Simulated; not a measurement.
## Electronic structure of RbCaH3 in real space

Input file:

```
crystal:
  lattice:
    - [3.1773161603, 1.8344243405, 5.1888301182]
    - [-3.1773161603, 1.8344243405, 5.1888301182]
    - [0.0, -3.6688486809, 5.1888301182]
  atoms:
    - { symbol: Rb, position: [0.7442511756, 0.7442511756, 0.7442511756] }
    - { symbol: Rb, position: [0.2442511756, 0.2442511756, 0.2442511756] }
    - { symbol: Ca, position: [0.9943618067, 0.9943618067, 0.9943618067] }
    - { symbol: Ca, position: [0.4943618067, 0.4943618067, 0.4943618067] }
    - { symbol: H, position: [0.7440526022, 0.2449941502, 0.2438412653] }
    - { symbol: H, position: [0.2438412653, 0.7440526022, 0.2449941502] }
    - { symbol: H, position: [0.2449941502, 0.2438412653, 0.7440526022] }
    - { symbol: H, position: [0.7449941502, 0.2440526022, 0.7438412653] }
    - { symbol: H, position: [0.2440526022, 0.7438412653, 0.7449941502] }
    - { symbol: H, position: [0.7438412653, 0.7449941502, 0.2440526022] }
kpoints:
  mp_grid: { grid: [6, 6, 6] }
  band_path:
    path:
      - [0.0, 0.0, 0.0]
      - [-0.5, -0.5, -0.5]
      - [-0.5, -0.2499905391, -0.7500094609]
      - [-0.2499905391, 0.2499905391, -0.5]
      - [0.0, 0.0, -0.5]
      - [0.0, 0.3749952695, -0.3749952695]
      - [-0.3749952695, 0.0, -0.6250047305]
      - [-0.5, 0.0, -0.5]
    npoints: 1
hamiltonian:
  xc: r2scan
  dispersion: rvv10
scf:
  occupations: { method: fermi_dirac, width: 0.03 }
  n_extra_bands: 6
output:
  forces: true
  stress: true
  eigenvalues: true
  write_density: true
  write_potential: true
  elf: true
  volumetric_format: npy
```

Command:

```sh
dft run input.yaml --threads 4 --pin off --max-ram 4608MiB --backend cpu --events-out ev --progress --plain --runs-dir out
```

Space group Pm-3m (the run itself found R3c); a cell that goes back to a database of computed crystals (as listed there, or changed since), not necessarily the ambient phase; started from the NaNbO3-161 prototype, which need not be the ambient phase.

The calculation used an electronic-structure code, DFT, r2SCAN+rVV10, plane waves, PAW.

Core electrons are frozen (PAW), and the valence fields are smoothed inside the atomic spheres.

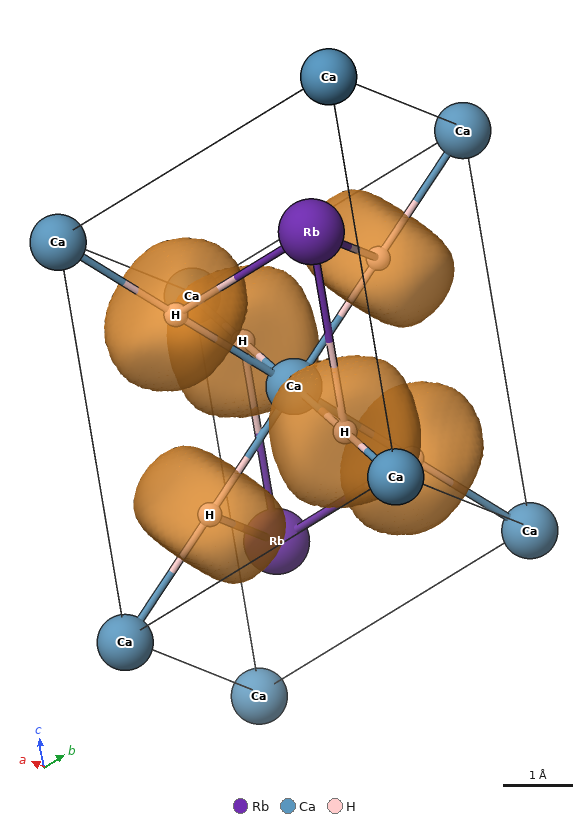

Figure 1. Isosurface of the electron localisation function at 0.75 (orange), seen at an oblique angle. Only the valence region is drawn (cores and ρ < 0.01 e/Å³ removed). Sticks mark near contacts.

What do the ELF domains correspond to?

At this value the surface marks out six regions around hydrogen nuclei, counted in one cell of 10 atoms. Any copies at cell faces, edges or corners count once. Profiles from the grid: Ca–H (2.25 Å): the ELF climbs to about 1 towards the hydrogen (an ionic contact to a hydride ion). Rb–H (3.17 Å): the ELF climbs to about 1 towards the hydrogen.

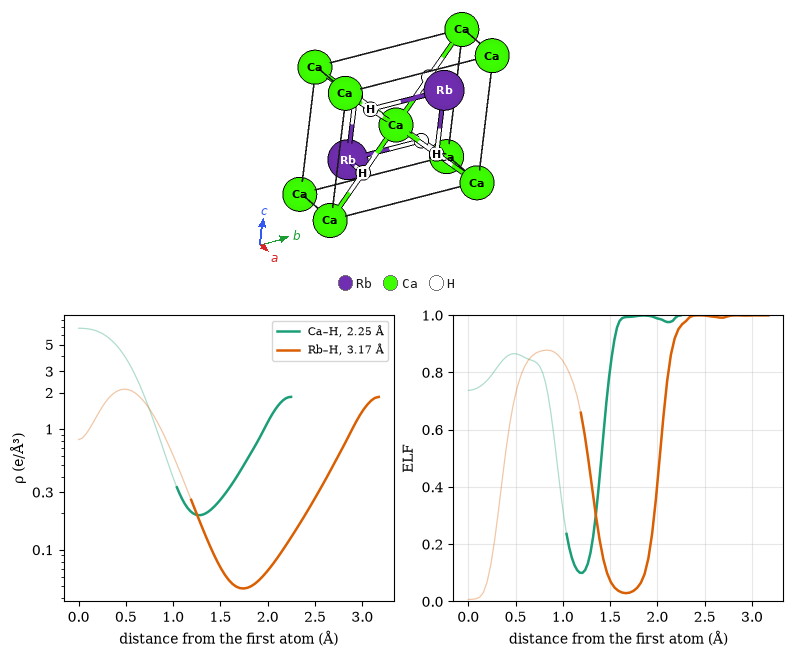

Figure 2. Valence pseudo-density and electron localisation function along straight lines between neighbouring atoms. Thin, pale parts lie inside the atomic spheres. The structure is drawn too.

Compare the contacts.

Ca–H (2.25 Å): ρ at the midpoint is about 0.24 e/Å³; the ELF climbs to about 1 towards the hydrogen: an ionic contact to a hydride ion.
Rb–H (3.17 Å): ρ is about 0.06 e/Å³ halfway; the ELF climbs to about 1 towards the hydrogen.

Metal or insulator at this level of theory?

It is gapped, with a Kohn–Sham gap of 3.7 eV at the computed k-points, an upper bound to the gap of this method.

The r2SCAN+rVV10 single point behind this (10 atoms in its input) took 15 s of wall time on 4 threads of Arm Neoverse V2, with a peak memory of 1.1 GiB. The host was shared, so the time is rough. The program was a development build.
